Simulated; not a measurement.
# Run report: NaGdS2, single-point calculation

NaGdS2 (4 atoms in the cell), computed with DFT PBEsol+U, scalar-relativistic, plane waves, PAW, Ueff = 4 eV on Gd f, spin-polarised.

The structure was built on a prototype by a generator; it need not be a known phase.

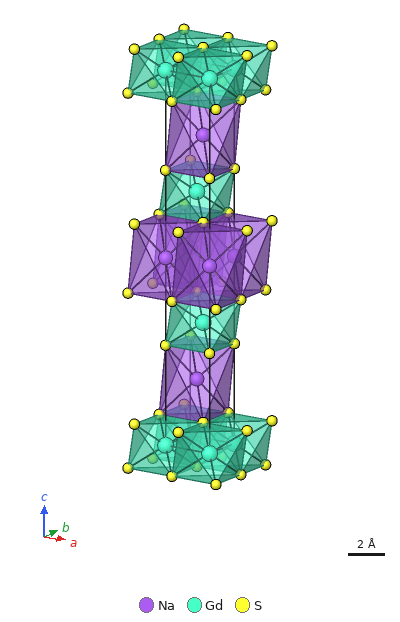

Figure 1. The input geometry (polyhedral view of the cell 3 times as large as that of the calculation, set on its symmetry axes, seen slightly off an axis; polyhedra are completed across the faces of the cell). An atom can appear more than once, as a periodic image.

## Input file
```yaml
crystal:
  lattice:
    - [1.95208531, 1.12703698, 7.08681458]
    - [-1.95208531, 1.12703698, 7.08681458]
    - [0.0, -2.25407396, 7.08681458]
  atoms:
    - { symbol: Na, position: [0.5, 0.5, 0.5] }
    - { symbol: Gd, position: [0.0, 0.0, 0.0], spin: 7.0 }
    - { symbol: S, position: [0.2667, 0.2667, 0.2667] }
    - { symbol: S, position: [0.7333, 0.7333, 0.7333] }
basis:
  ecutwfc: 420
kpoints:
  mp_grid: { grid: [6, 6, 6] }
hamiltonian:
  xc: pbesol
  hubbard: { sites: [{ species: Gd, l: f, u_eff: 4.0 }] }
scf:
  occupations: { method: gaussian, width: 0.1 }
  lower_state_search: "off"
output:
  forces: true
  stress: true
  eigenvalues: true
  populations: true
  hubbard: { sites: [{ species: Gd, l: f }] }
magnetization:
  spin_polarized: true
```

Run on 8 threads of Arm Neoverse V1, 24 GiB of memory available, shared host.

Run as:
```bash
dft run input.yaml --threads 8 --pin off --max-ram 14336MiB --backend cpu --events-out ev --progress --plain --runs-dir out
```

## What the program printed
```
basis.fft_grid_basis auto: the FFT boxes are laid along the combinations [[1, 0, -1], [0, 1, -1], [0, 0, 1]] of the cell's own vectors, 3.904, 3.904 and 7.437 Å long. The dense box has 27×27×50 points. Along the cell's own vectors, as sized, it would have 50×50×50, 3.43 times as many. Of the 12 symmetry operations that the crystal satisfies within crystal.symmetry.tolerance (time reversal apart; of a slab, those that keep its plane) the dense box along the cell's own vectors carries 12, and the one as laid loses 8 of those. basis.fft_grid_basis: typed keeps the cell's own vectors: state it where this run's energies or levels are differenced outside the engine with another run's, or held beside a run that keeps those vectors.
Na: projections on atomic orbitals take those of the free atom [He] 2s2 2p6 3s1, of charge +0.00 (hamiltonian.pseudopotentials.projection_atoms); the dataset's partial waves leave at most 1.8e-8 of an orbital's norm unspanned inside its sphere
Gd: projections on atomic orbitals take those of the free atom [Kr 4d10] 4f7 5s2 5p6 5d1 6s2, of charge +0.00 (hamiltonian.pseudopotentials.projection_atoms); the dataset's partial waves leave at most 2.5e-4 of an orbital's norm unspanned inside its sphere
S: projections on atomic orbitals take those of the free atom [Ne] 3s2 3p4, of charge +0.00 (hamiltonian.pseudopotentials.projection_atoms); the dataset's partial waves leave at most 1.6e-7 of an orbital's norm unspanned inside its sphere
Engine: dft, aarch64-unknown-linux-gnu
Pseudopotentials: kind: paw
Pseudopotential: Na, paw, valence charge 9, recommended cutoff 420 eV (normal), Na.paw
Pseudopotential: Gd, paw, valence charge 18, recommended cutoff 420 eV (normal), Gd.paw
Pseudopotential: S, paw, valence charge 6, recommended cutoff 420 eV (normal), S.paw
Functional definition: PBEsol
  exchange = pbesol_x
  correlation = pbesol_c
Crystal: 4 atoms, lattice volume = 93.549 Å³
Basis set: ecut = 420 eV, 1841 PW (Γ), FFT grids on a1−a3, a2−a3, a3, exchange–correlation on 54×54×100 points (8 copies of the dense FFT grid, shifted against one another)
Bands: 28, of which v1, the nominal top of the filled ones, is band 20 counted from 1 (19 counted from 0)
Symmetry: 12 space group operations
Space group: R-3m (ITA 166), of the structure as read, at distance tolerance 4.5e-5 Å
Magnetic group: BNS 166.97 (UNI 1327), of the structure as read, at distance tolerance 4.5e-5 Å
k-points: 32 of 216
Non-local potential: Na, projectors of the file, l = 0: 3, l = 1: 2, l = 2: 1
Non-local potential: Gd, projectors of the file, l = 0: 3, l = 1: 2, l = 2: 2, l = 3: 3
Non-local potential: S, projectors of the file, l = 0: 2, l = 1: 2, l = 2: 2
PAW form: soft (Blöchl's): semilocal exchange-correlation on the pseudo side does not see the compensation charge
PAW frozen core: Na, regenerated for the run's functional, and the local potential with it (the file was generated under x = pbe(κ = 0.804, μ = 0.2195149727645171), c = pbe(β = 0.06672455060314922))
PAW frozen core: Gd, regenerated for the run's functional, and the local potential with it (the file was generated under x = pbe(κ = 0.804, μ = 0.2195149727645171), c = pbe(β = 0.06672455060314922))
PAW frozen core: S, regenerated for the run's functional, and the local potential with it (the file was generated under x = pbe(κ = 0.804, μ = 0.2195149727645171), c = pbe(β = 0.06672455060314922))
PAW one-centre angular grid: Na, 110 points (default); XC on 64 Gauss nodes
PAW one-centre angular grid: Gd, 590 points (default); XC on 64 Gauss nodes
PAW one-centre angular grid: S, 110 points (default); XC on 64 Gauss nodes
Initial density: superposition of atomic densities (chi_scale 0.1, normalization cell, long waves kept (reshape's long-wave potential 0.03 eV rms))
Starting moments: Σ|m| = 7 μB on 1 of 4 sites
Initial wavefunctions: pseudopotential atomic-orbital guess
Functional: x = pbesol(κ = 0.804, μ = 0.12345679012345678), c = pbesol(β = 0.046)
SCF iter   1: F=—  HF=-12477.929558 eV  |F-HF|=—  |Δ(HF+E_count)|=         —  Δρ=1.62e-1 (↑1.53e-1 ↓1.62e-1)  dr2=2.40e0  dr2_m=2.10e1  M=7.000 μB ∫|m|=7.325 μB  β_m=1.00  ethr=3.10e-3  ⟨swp⟩=5.4  Hψ=8050  notcnv=0
preconditioner: auto → Resta (q_TF=auto, 2.358 Å⁻¹)  ε∞=5.1  [insulator: Δε(μ)=1.513 eV  Ē_g=9.632 eV  σ=0.100 eV  W_gap=1.00  n_scr=22 (ndim 8)  ℏωp=19.6 eV  f_vac=0.000  D(μ)=0.00/eV (n_scr^D=0)  ε∞_Penn≈5.1]
spin=Collinear: Resta preconditioning applied to the charge; magnetization (m = ρ↑ − ρ↓) channel mixes plain (no charge-response kernel on spin).
SCF iter   2: F=—  HF=-12474.148648 eV  |F-HF|=—  |Δ(HF+E_count)|=    3.78e0  Δρ=2.08e-2 (↑1.51e-2 ↓2.08e-2)  dr2=9.22e-1  dr2_m=1.39e-1  M=7.000 μB ∫|m|=7.169 μB  β_m=1.00  ethr=3.10e-3  ⟨swp⟩=2.5  Hψ=3934  notcnv=0  defer=150
SCF iter   3: F=—  HF=-12477.132997 eV  |F-HF|=—  |Δ(HF+E_count)|=    2.98e0  Δρ=4.47e-3 (↑4.47e-3 ↓4.28e-3)  dr2=7.01e-2  dr2_m=1.44e-3  M=7.000 μB ∫|m|=7.136 μB  β_m=1.00  ethr=2.36e-3  ⟨swp⟩=2.8  Hψ=3061  notcnv=0  defer=150
SCF iter   4: F=—  HF=-12478.940679 eV  |F-HF|=—  |Δ(HF+E_count)|=    1.81e0  Δρ=2.60e-3 (↑2.60e-3 ↓2.33e-3)  dr2=2.71e-2  dr2_m=5.58e-4  M=7.000 μB ∫|m|=7.126 μB  β_m=1.00  ethr=1.80e-4  ⟨swp⟩=2.9  Hψ=3545  notcnv=0  defer=150
SCF iter   5: F=—  HF=-12479.809697 eV  |F-HF|=—  |Δ(HF+E_count)|=   8.69e-1  Δρ=1.51e-3 (↑1.51e-3 ↓8.09e-4)  dr2=2.52e-3  dr2_m=6.20e-4  M=7.000 μB ∫|m|=7.129 μB  β_m=0.30  ethr=6.94e-5  ⟨swp⟩=2.5  Hψ=3414  notcnv=0  defer=130
Mixer restart at iter 5: flushing history
spin-set hold released at iteration 5 (site moments contracting): the magnetisation degrees of freedom join the quasi-Newton model from the next iteration; the mixer history was flushed
SCF iter   6: F=—  HF=-12480.209219 eV  |F-HF|=—  |Δ(HF+E_count)|=   4.00e-1  Δρ=1.07e-3 (↑1.01e-3 ↓1.07e-3)  dr2=9.81e-4  dr2_m=6.97e-4  M=7.000 μB ∫|m|=7.127 μB  β_m=0.65  ethr=6.47e-6  ⟨swp⟩=2.1  Hψ=3213  notcnv=0  defer=116
SCF iter   7: F=—  HF=-12480.607808 eV  |F-HF|=—  |Δ(HF+E_count)|=   3.99e-1  Δρ=1.79e-3 (↑1.79e-3 ↓3.40e-4)  dr2=3.42e-3  dr2_m=6.53e-4  M=7.000 μB ∫|m|=7.126 μB  β_m=0.56  ethr=2.52e-6  ⟨swp⟩=3.3  Hψ=4243  notcnv=0  defer=116
SCF iter   8: F=—  HF=-12480.605539 eV  |F-HF|=—  |Δ(HF+E_count)|=   2.27e-3  Δρ=4.15e-4 (↑4.15e-4 ↓3.76e-4)  dr2=8.21e-5  dr2_m=1.24e-4  M=7.000 μB ∫|m|=7.125 μB  β_m=0.71  ethr=2.52e-6  ⟨swp⟩=2.3  Hψ=3571  notcnv=0  defer=101
SCF iter   9: F=—  HF=-12480.605694 eV  |F-HF|=—  |Δ(HF+E_count)|=   1.55e-4  Δρ=1.70e-4 (↑1.70e-4 ↓1.29e-4)  dr2=3.17e-5  dr2_m=1.55e-5  M=7.000 μB ∫|m|=7.126 μB  β_m=0.85  ethr=2.10e-7  ⟨swp⟩=2.0  Hψ=2967  notcnv=0  defer=99
SCF iter  10: F=—  HF=-12480.605729 eV  |F-HF|=—  |Δ(HF+E_count)|=   3.45e-5  Δρ=2.40e-5 (↑2.25e-5 ↓2.40e-5)  dr2=5.03e-6  dr2_m=3.34e-8  M=7.000 μB ∫|m|=7.126 μB  β_m=0.93  ethr=8.12e-8  ⟨swp⟩=2.0  Hψ=2324  notcnv=0  defer=99
SCF iter  11: F=—  HF=-12480.605733 eV  |F-HF|=—  |Δ(HF+E_count)|=   4.22e-6  Δρ=7.00e-6 (↑6.60e-6 ↓7.00e-6)  dr2=3.66e-7  dr2_m=5.74e-10  M=7.000 μB ∫|m|=7.126 μB  β_m=0.90  ethr=1.29e-8  ⟨swp⟩=2.0  Hψ=2413  notcnv=0  defer=99
SCF iter  12: F=-12480.605733 eV  HF=-12480.605733 eV  |F-HF|=1.46e-9  |Δ(HF+E_count)|=   7.67e-8  Δρ=1.57e-6 (↑1.56e-6 ↓1.57e-6)  dr2=9.45e-9  dr2_m=6.59e-10  M=7.000 μB ∫|m|=7.126 μB  ethr=2.56e-10  ⟨swp⟩=11.8  Hψ=8526  notcnv=0
SCF 1 converged in 12 iterations: F = -12480.605733 eV  dr2 = 9.45e-9
  greatest PAW one-centre occupation: 0.999 electrons in one spin orbital (limit 2), on the Na atom at site 0 (counted from 0), in its partial waves of l = 0
```

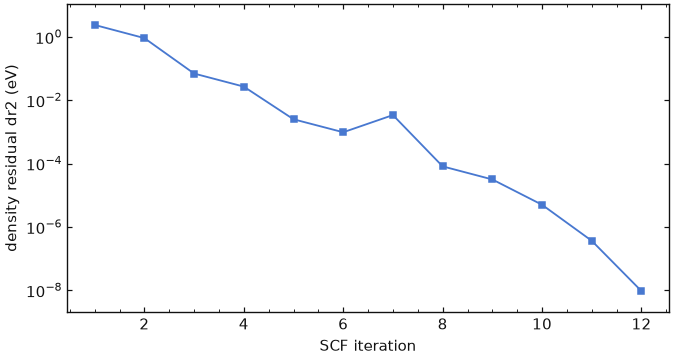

Figure 2. Convergence of the self-consistent field: density residual dr2 against the SCF iteration. The residual comes down, with one marked jump up, by a factor of about 3, at step 7.

```
SCF converged after 12 iterations
Magnetization: 7.0000 μB (23.0000 up, 16.0000 down)
Absolute magnetization: 7.1263 μB (∫|ρ↑−ρ↓|, with the PAW one-centre terms)
Spin contamination: 0.0103 ħ² per cell (⟨S²⟩ above its minimum at these occupations)
Per-site moments (μB) at R_I (Å): [(-0.0014123064682677786, 1.278345950464296), (6.93166055761249, 1.0981923465577843), (-0.02535439552458771, 1.0981923465577845), (-0.02535439552458742, 1.0981923465577843)]
Free energy (F): -12480.605733 eV
Harris-Foulkes:  -12480.605733 eV  (|F-HF|=1.46e-9)
Internal energy: -12480.605733 eV  (E = F + TS)
E sigma→0 (E₀):  -12480.605733 eV
Fermi energy:    7.554037 eV
--- Per-component energies (eV) ---
  E_band       = -293.797102
  E_kinetic    = 745.522636
  E_local      = -4267.475139  (includes V_loc(G=0)·N_el)
  E_nonlocal   = 461.574817
  E_hartree    = 1708.050447
  E_xc         = -466.658802
  E_vxc        = -482.440841  (∫ρ·V_xc dr)
  E_hubbard    = 0.135158  (on-site DFT+U / exact-exchange correction)
  E_vhub       = -13.844556  (the Hubbard potential's part of the band-sum identity)
  E_paw        = -7767.521501  (= ΣΔE_a)
  E_vpaw       = -153.235832  (= ΣTr[D̂ρ^β])
  E_aug_tail   = -0.000021  (compensation charges beyond the density's cutoff)
  E_ewald      = -2895.073090
  E_core_change = 0.839763  (= ΣΔE_core)
  E_smearing   = -0.000000  (= −TS)
  E_closure    = -0.000000  (closes the sum)
  Σ components = -12480.605733   (vs F -12480.605733, Δ=0.00e0)
--- Forces (eV/Å), atoms counted from 1 ---
  atom   1  Na    -0.00000000    -0.00000000    -0.00000000
  atom   2  Gd    -0.00000000     0.00000000     0.00000000
  atom   3  S      0.00000000     0.00000000    -1.42717589
  atom   4  S      0.00000000     0.00000000     1.42717589
  max |Σ_I F_I| component: 2.22e-16 eV/Å
--- Stress (GPa, compression-positive) ---
        5.276053       0.000000       0.000000
        0.000000       5.276053       0.000000
        0.000000       0.000000       0.813485
  P = ⅓ Tr σ = 3.7885 GPa (37.885 kbar)
--- Band table (eV; the first three rows and the last of 64) ---
  k-point 0 ↑: bands = ["-44.4307", "-37.1494", "-16.5132", "-16.5132", "-16.4848", "-14.7408", "-14.4982", "-14.4982", "-5.3529", "-4.2160", "1.1590", "1.1590", "1.1853", "1.2273", "1.2505", "1.2505", "1.2999", "2.8198", "4.3061", "4.3061", "6.0163", "6.6073", "6.6073", "9.4661", "9.6654", "9.6654", "10.4249", "12.1693"]
  k-point 1 ↑: bands = ["-44.4305", "-37.1449", "-16.5177", "-16.5143", "-16.4838", "-14.7148", "-14.6051", "-14.5187", "-5.0935", "-4.3020", "1.1655", "1.1749", "1.2031", "1.2266", "1.2329", "1.2485", "1.2749", "3.1721", "3.9976", "4.4607", "5.4085", "6.2157", "6.2787", "9.4936", "9.8853", "10.3178", "11.1358", "11.7075"]
  k-point 2 ↑: bands = ["-44.4302", "-37.1359", "-16.5266", "-16.5164", "-16.4818", "-14.8116", "-14.6582", "-14.5593", "-4.7014", "-4.3169", "1.1879", "1.2027", "1.2096", "1.2301", "1.2355", "1.2466", "1.2535", "3.4000", "4.0148", "4.3265", "4.6089", "5.8191", "5.8616", "9.0594", "10.8656", "11.3014", "11.4840", "12.8149"]
  k-point 31 ↓: bands = ["-44.4311", "-34.1094", "-16.5136", "-16.5136", "-16.4853", "-12.6388", "-12.2809", "-12.2809", "-5.2487", "-4.1463", "3.4971", "4.4886", "4.4886", "4.6422", "6.2397", "6.2397", "10.1105", "10.3524", "10.3524", "10.4014", "10.4014", "10.4455", "10.5249", "10.6836", "10.6836", "10.7857", "11.4739", "12.7402"]
Occupation matrices written to [file]
--- Löwdin populations: 4 sites ---
  site symbol       q [e]    m [muB]
     0     Na      8.3113    -0.0017
     1     Gd     17.5850     7.0527
     2      S      6.5050    -0.0276
     3      S      6.5050    -0.0276
  spilling = 0.002403 (of n_electrons = 39.000000)
--- Occupation matrices: 1 shell (run DFT+U table (all-electron-ortho-atomic); ε = 7.62e-3) ---
  Gd1 f_4F: site group D3d (-3m)
  Gd1 f_4F up     Tr n = 6.9945  λ = 0.999 0.999 0.999 0.999 1.000 1.000 1.000  [7× z3 0.14 (T1u 0.43) Eu(0.57)]
  Gd1 f_4F dn     Tr n = 0.0629  λ = 0.000 0.005 0.005 0.006 0.014 0.014 0.019  [4× x(x2-3y2) 0.25 (T2u 0.75) Eu(0.50) | 3× z(x2-y2) 0.29 (T1u 1.00) Eu(0.67)]
  Tr n, λ and their labels are of the run-group-symmetrised matrices; stabiliser: 12 of 24 elements of G0×{1,Θ} (closed), max defect 1.9e-15 at τ = 1.6e-3
```

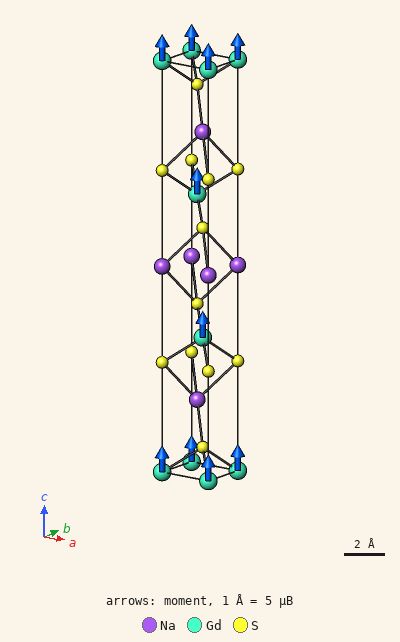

Figure 3. Magnetic moments of the sites as blue arrows (ball-and-stick view of the cell 3 times as large as that of the calculation, set on its symmetry axes, seen slightly off an axis); small moments hardly show. The run is collinear, so the axis drawn is arbitrary. Site moments: Gd2 (6.93 μB). They are counted near the atoms and needn't add up to the moment of the cell. Atoms are counted from 1 in the order of the input.

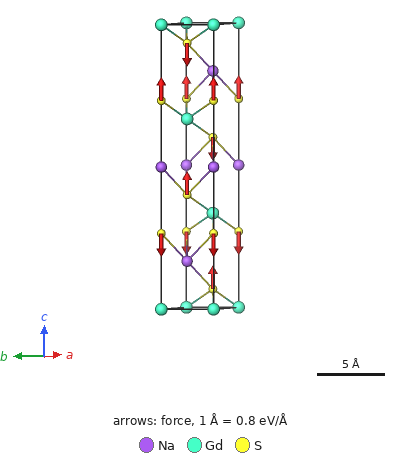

Figure 4. Forces on the atoms as red arrows (ball-and-stick view of the cell 3 times as large as that of the calculation, set on its symmetry axes, seen at an oblique angle). The largest act on S3, S4 (1.43 eV/Å). Atoms are counted from 1 in the order of the input and aren't labelled in the picture. The geometry is not a stationary point of this energy.

## Key numbers

- outcome: converged
- space group (tolerance 0.01 Å): R-3m (166)
- electrons treated: 39
- free energy: −12480.6057 eV
- Fermi energy: 7.554 eV
- gap on the k-point mesh: 1.89 eV
- net moment of the cell: 7.00 μB
- integrated absolute moment: 7.13 μB
- pressure: 3.79 GPa
- largest force (length of the vector): 1.427 eV/Å
- wall time: 2.7 s (CPU time 18 s)
- peak memory: 0.64 GiB

## Remarks

The electronic state found may not be the lowest one. DFT+U on an f shell has many self-consistent states, and spin–orbit coupling is left out here.
